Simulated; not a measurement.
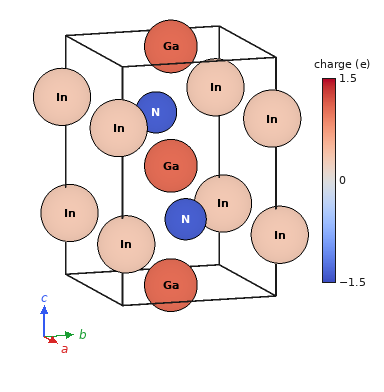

Drawn in the spheres-only manner and seen slightly off an axis. The parallelepiped is the simulation cell. The atoms of this InGaN cell are coloured by their Bader charge.

Calculation details: unnamed code, DFT PBE, scalar-relativistic, plane waves, PAW; 420 eV cutoff, k-point mesh 10×10×6, Gaussian smearing of 0.1 eV, no spin polarisation.

Question: Which element is the most positive, and which the most negative?

Answer: Most positive: Ga; most negative: N. Charges: about In +0.3 e; Ga +1.0 e; N -1.4 e.

Origin of the cell: a structure type filled with these elements by a generator (whether the compound takes this form wasn't checked). Earlier steps of the study, as a rule a relaxation of our own, may have changed the cell and positions, so they can lie some per cent off the listed ones. The program was used for an electronic-structure calculation on it.

The PBE single point behind this (6 atoms in its input) needed 5.8 min of wall time on one thread of Intel Xeon at 2.5 GHz (Skylake/Cascade Lake), with a peak memory of 0.97 GiB. The host was shared, and the program was a development build.
